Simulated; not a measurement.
# Two runs on Ga₂O₃

System: Ga₂O₃ (R-3c, 10 atoms in the cell).
Method of the first run: DFT r2SCAN, scalar-relativistic, plane waves, PAW, no spin polarisation.

The structure was built on a prototype by a generator; it need not be a known phase. Text and figures count atoms from 1; the logs count them from 0 in places.

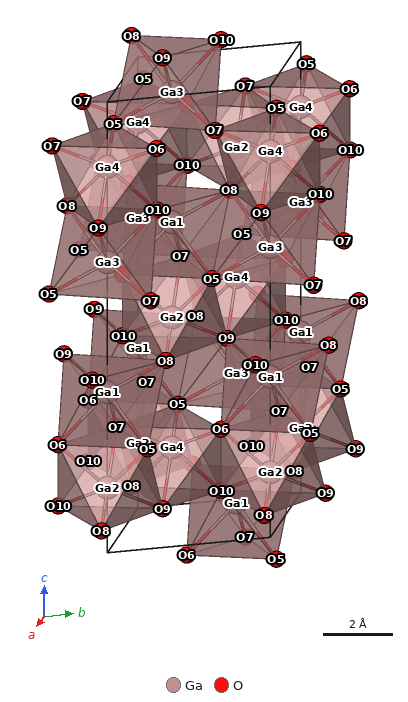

The input geometry (polyhedral view of the cell 3 times as large as that of the calculation, set on its symmetry axes, seen slightly off an axis; polyhedra are completed across the faces of the cell; atoms are numbered from 1 in the order of the input).

**Input, the first run**
```yaml
crystal:
  lattice:
    - [2.5286541737, 1.4599191661, 4.54148785]
    - [-2.5286541737, 1.4599191661, 4.54148785]
    - [0.0, -2.9198383374, 4.5414878484]
  atoms:
    - { symbol: Ga, position: [0.3558393524, 0.3558393524, 0.3558393524] }
    - { symbol: Ga, position: [0.1441606476, 0.1441606476, 0.1441606476] }
    - { symbol: Ga, position: [0.6441606476, 0.6441606476, 0.6441606476] }
    - { symbol: Ga, position: [0.8558393524, 0.8558393524, 0.8558393524] }
    - { symbol: O, position: [0.5531267013, 0.25, 0.9468732987] }
    - { symbol: O, position: [0.25, 0.9468732987, 0.5531267013] }
    - { symbol: O, position: [0.9468732987, 0.5531267013, 0.25] }
    - { symbol: O, position: [0.4468732987, 0.75, 0.0531267013] }
    - { symbol: O, position: [0.0531267013, 0.4468732987, 0.75] }
    - { symbol: O, position: [0.75, 0.0531267013, 0.4468732987] }
basis:
  ecutwfc: 500
kpoints:
  mp_grid: { grid: [9, 9, 9] }
  band_path:
    path:
      - [0.0, 0.0, 0.0]
      - [0.5, 0.5, 0.5]
      - [0.7644411341, 0.2355588659, 0.5]
      - [0.5, -0.2355588659, 0.2355588659]
      - [0.5, 0.0, 0.0]
      - [0.367779433, -0.367779433, 0.0]
      - [0.632220567, 0.0, 0.367779433]
      - [0.5, 0.0, 0.5]
      - [0.0, 0.166667, -0.166667]
    npoints: 1
hamiltonian:
  xc: r2scan
scf:
  occupations: { method: gaussian, width: 0.02 }
  n_extra_bands: 8
output:
  forces: true
  stress: true
  eigenvalues: true
```

Command:
```bash
dft run input.yaml --threads 2 --pin off --max-ram 5120MiB --backend cpu --events-out ev --progress --plain --runs-dir out
```

Hardware: 2 threads of Arm Neoverse V1, 24 GiB of memory available, shared host.

**Output, shortened to warnings, some set-up lines, iterations and results (the first run)**
```
Basis set: ecut = 500 eV, 2567 PW (Γ), exchange–correlation on 160×160×160 points (64 copies of the dense FFT grid, shifted against one another)
Symmetry: 12 space group operations
k-points: 85 of 729
Initial density: superposition of atomic densities (neutral atoms: chi_scale 0, normalization atom), corrected by the library's trained network
[...]
SCF iter   1: F=—  HF=-18577.363504 eV  |F-HF|=—  |Δ(HF+E_count)|=         —  Δρ=1.45e-2  dr2=9.71e-2  dr2_τ=3.47e-1  ethr=1.77e-3  ⟨swp⟩=6.5  Hψ=16135  notcnv=0  defer=2
SCF iter   2: F=—  HF=-18577.540502 eV  |F-HF|=—  |Δ(HF+E_count)|=   1.77e-1  Δρ=7.31e-3  dr2=3.03e-2  dr2_τ=1.09e-3  ethr=1.10e-4  ⟨swp⟩=2.6  Hψ=9386  notcnv=0  defer=244
SCF iter   3: F=—  HF=-18577.540494 eV  |F-HF|=—  |Δ(HF+E_count)|=   7.17e-6  Δρ=3.57e-3  dr2=4.27e-3  dr2_τ=5.81e-4  ethr=3.44e-5  ⟨swp⟩=3.0  Hψ=8252  notcnv=0  defer=244
SCF iter   4: F=—  HF=-18577.539514 eV  |F-HF|=—  |Δ(HF+E_count)|=   9.80e-4  Δρ=6.11e-4  dr2=2.05e-4  dr2_τ=6.14e-5  ethr=4.85e-6  ⟨swp⟩=2.0  Hψ=7842  notcnv=0  defer=244
SCF iter   5: F=—  HF=-18577.539589 eV  |F-HF|=—  |Δ(HF+E_count)|=   7.50e-5  Δρ=1.53e-4  dr2=1.39e-5  dr2_τ=1.61e-6  ethr=2.33e-7  ⟨swp⟩=2.0  Hψ=7916  notcnv=0  defer=244
SCF iter   6: F=—  HF=-18577.539603 eV  |F-HF|=—  |Δ(HF+E_count)|=   1.37e-5  Δρ=2.49e-5  dr2=5.55e-7  dr2_τ=2.94e-8  ethr=1.58e-8  ⟨swp⟩=2.0  Hψ=7916  notcnv=0  defer=244
SCF iter   7: F=-18577.539603 eV  HF=-18577.539603 eV  |F-HF|=1.54e-8  |Δ(HF+E_count)|=   1.15e-7  Δρ=8.92e-6  dr2=7.39e-8  dr2_τ=3.24e-9  ethr=1.14e-10  ⟨swp⟩=10.1  Hψ=18918 …
SCF 1 converged in 7 iterations: F = -18577.539603 eV  dr2 = 7.39e-8
NSCF: frozen V_eff on 9 k-points
SCF converged after 7 iterations
Free energy (F): -18577.539603 eV
Harris-Foulkes:  -18577.539603 eV  (|F-HF|=1.54e-8)
Internal energy: -18577.539603 eV  (E = F + TS)
E sigma→0 (E₀):  -18577.539603 eV
Fermi energy:    9.700670 eV
--- Per-component energies (eV) ---
  E_band       = -101.383976
  E_kinetic    = 1519.856963
  E_local      = -8680.454871  (includes V_loc(G=0)·N_el)
  E_nonlocal   = 2031.203039
  E_hartree    = 3918.721921
  E_xc         = -681.901388
  E_vxc        = -859.915704  (∫ρ·V_xc dr)
  E_paw        = -9021.216753  (= ΣΔE_a)
  E_vpaw       = -2000.659117  (= ΣTr[D̂ρ^β])
  E_aug_tail   = 0.005723  (compensation charges beyond the density's cutoff)
  E_vtau       = 51.134456  (kinetic-family band-sum trace: ∫τ·v_τ [+ j·A + Jᵃ·Aᵃ] dr)
  E_ewald      = -7660.950313
  E_core_change = -2.803925  (= ΣΔE_core)
  E_smearing   = -0.000000  (= −TS)
  E_closure    = -0.000000  (closes the sum)
  Σ components = -18577.539603   (vs F -18577.539603, Δ=0.00e0)
--- Forces (eV/Å), atoms counted from 1 ---
  atom   1  Ga     0.00000000     0.00000000    -0.04784710
  atom   2  Ga    -0.00000000    -0.00000000     0.04784710
  atom   3  Ga     0.00000000    -0.00000000     0.04784710
  atom   4  Ga     0.00000000     0.00000000    -0.04784710
  atom   5  O      0.01504594     0.02606033     0.00000000
  atom   6  O      0.01504594    -0.02606033    -0.00000000
  atom   7  O     -0.03009187     0.00000000     0.00000000
  atom   8  O     -0.01504594    -0.02606033    -0.00000000
  atom   9  O      0.03009187     0.00000000    -0.00000000
  atom  10  O     -0.01504594     0.02606033     0.00000000
  max |Σ_I F_I| component: 1.73e-17 eV/Å
--- Stress (GPa, compression-positive) ---
       -9.489966       0.000000      -0.000000
        0.000000      -9.489966      -0.000000
        0.000000      -0.000000      -8.386377
  P = ⅓ Tr σ = -9.1221 GPa (-91.221 kbar)
```

For the second run the input was changed thus:
```diff
-  ecutwfc: 500
+  ecutwfc: 420
-  xc: r2scan
+  xc: pbe
+  write_density: true
+  write_potential: true
+  elf: true
+  volumetric_format: npy
```

Predict how the results change.

The total energies belong to different methods, so their difference says nothing on which is more stable or more accurate. The gap on the mesh goes from 3.09 to 2.42 eV. The pressure goes from −9.12 to 0.02 GPa. The largest force goes from 0.048 to 0.000 eV/Å. The functional changes from r2SCAN to PBE. The SCF takes 6 iterations against 7. The plane waves at Γ go from 2567 to 1929. On the same kind of shared host the second run took about 0.51 times as long.

**Output, shortened to warnings, some set-up lines, iterations and results (the second run)**
```
Basis set: ecut = 420 eV, 1929 PW (Γ), exchange–correlation on 80×80×80 points (8 copies of the dense FFT grid, shifted against one another)
Symmetry: 12 space group operations
k-points: 85 of 729
Initial density: superposition of atomic densities (neutral atoms: chi_scale 0, normalization atom), corrected by the library's trained network
[...]
SCF iter   1: F=—  HF=-18539.813500 eV  |F-HF|=—  |Δ(HF+E_count)|=         —  Δρ=1.06e-3  dr2=2.67e-4  ethr=1.77e-3  ⟨swp⟩=6.6  Hψ=15939  notcnv=0
SCF iter   2: F=—  HF=-18539.813838 eV  |F-HF|=—  |Δ(HF+E_count)|=   3.38e-4  Δρ=5.82e-4  dr2=7.80e-5  ethr=3.03e-7  ⟨swp⟩=2.6  Hψ=9283  notcnv=0  defer=146
SCF iter   3: F=—  HF=-18539.814281 eV  |F-HF|=—  |Δ(HF+E_count)|=   4.43e-4  Δρ=1.66e-4  dr2=1.30e-5  ethr=8.87e-8  ⟨swp⟩=2.0  Hψ=7900  notcnv=0  defer=146
SCF iter   4: F=—  HF=-18539.814278 eV  |F-HF|=—  |Δ(HF+E_count)|=   2.99e-6  Δρ=5.00e-5  dr2=1.28e-6  ethr=1.47e-8  ⟨swp⟩=2.0  Hψ=7421  notcnv=0  defer=146
SCF iter   5: F=—  HF=-18539.814281 eV  |F-HF|=—  |Δ(HF+E_count)|=   2.80e-6  Δρ=2.14e-5  dr2=2.60e-7  ethr=1.45e-9  ⟨swp⟩=2.0  Hψ=7900  notcnv=0  defer=146
SCF iter   6: F=-18539.814281 eV  HF=-18539.814281 eV  |F-HF|=5.03e-8  |Δ(HF+E_count)|=   1.70e-8  Δρ=6.28e-6  dr2=3.72e-8  ethr=1.14e-10  ⟨swp⟩=12.9  Hψ=32513  notcnv=0
SCF 1 converged in 6 iterations: F = -18539.814281 eV  dr2 = 3.72e-8
NSCF: frozen V_eff on 9 k-points
SCF converged after 6 iterations
Free energy (F): -18539.814281 eV
Harris-Foulkes:  -18539.814281 eV  (|F-HF|=5.03e-8)
Internal energy: -18539.814281 eV  (E = F + TS)
E sigma→0 (E₀):  -18539.814281 eV
Fermi energy:    9.790434 eV
--- Per-component energies (eV) ---
  E_band       = -38.852665
  E_kinetic    = 1517.076248
  E_local      = -8663.779920  (includes V_loc(G=0)·N_el)
  E_nonlocal   = 2022.692601
  E_hartree    = 3902.336966
  E_xc         = -711.188295
  E_vxc        = -788.851621  (∫ρ·V_xc dr)
  E_paw        = -8946.015825  (= ΣΔE_a)
  E_vpaw       = -1930.670389  (= ΣTr[D̂ρ^β])
  E_aug_tail   = 0.014256  (compensation charges beyond the density's cutoff)
  E_ewald      = -7660.950313
  E_smearing   = -0.000000  (= −TS)
  E_closure    = 0.000000  (closes the sum)
  Σ components = -18539.814281   (vs F -18539.814281, Δ=0.00e0)
--- Forces (eV/Å), atoms counted from 1 ---
  atom   1  Ga     0.00000000     0.00000000    -0.00030148
  atom   2  Ga     0.00000000    -0.00000000     0.00030148
  atom   3  Ga    -0.00000000    -0.00000000     0.00030148
  atom   4  Ga     0.00000000     0.00000000    -0.00030148
  atom   5  O      0.00014929     0.00025857     0.00000000
  atom   6  O      0.00014929    -0.00025857    -0.00000000
  atom   7  O     -0.00029857     0.00000000     0.00000000
  atom   8  O     -0.00014929    -0.00025857    -0.00000000
  atom   9  O      0.00029857     0.00000000    -0.00000000
  atom  10  O     -0.00014929     0.00025857     0.00000000
  max |Σ_I F_I| component: 6.32e-18 eV/Å
--- Stress (GPa, compression-positive) ---
        0.034898       0.000000       0.000000
       -0.000000       0.034898       0.000000
        0.000000       0.000000      -0.009585
  P = ⅓ Tr σ = 0.0201 GPa (0.201 kbar)
```

**The two runs side by side**

| quantity | the first run | the second run |
| --- | --- | --- |
| outcome | converged | converged |
| free energy per atom (eV) | −1857.7540 | −1853.9814 |
| gap on the mesh (eV) | 3.09 | 2.42 |
| pressure (GPa) | −9.12 | 0.02 |
| largest force (eV/Å) | 0.048 | 0.000 |
| SCF iterations | 7 | 6 |
| irreducible k-points | 85 | 85 |
| plane waves at Γ | 2567 | 1929 |
| wall time (shared host) | 38 s | 19 s |

For the first run: The cell is under a tension of 9.1 GPa at this level, so it is not at its volume of zero pressure.
